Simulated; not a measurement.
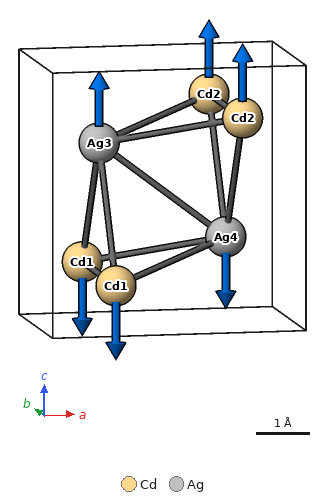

Lattice vibrations of crystalline CdAg (a generated structure), at the zone centre. The optical levels lie at 50, 55, 73, 76, 100, 111, 122, 139, 145 cm⁻¹. One mode is drawn. The blue arrows give the relative displacements of the atoms. A ball-and-stick model of the cell of the calculation, seen slightly off an axis.

Level of theory: DFT PBE, scalar-relativistic, plane waves, PAW. (plane-wave cutoff 420 eV; k-point mesh 10 × 16 × 10; occupations fermi dirac; smearing width 0.15 eV; no spin polarisation)

The frequencies depend somewhat on the k-mesh and the smearing.

Question: Which of these frequencies is the drawn mode's?

Answer: The level at 139 cm⁻¹. This is the A_g mode, optical level 8 of 9, counted from below, Raman-active by symmetry. All motion is along c; atoms of one kind move against one another, with no net shift of any sublattice; the kinetic energy is shared as Cd 53 %, Ag 47 %.

Timing: the PBE phonon run behind this took 45 min of wall time on one thread of Arm Neoverse N1, with a peak memory of 2.4 GiB. The host was shared with other jobs. The program was a development build.
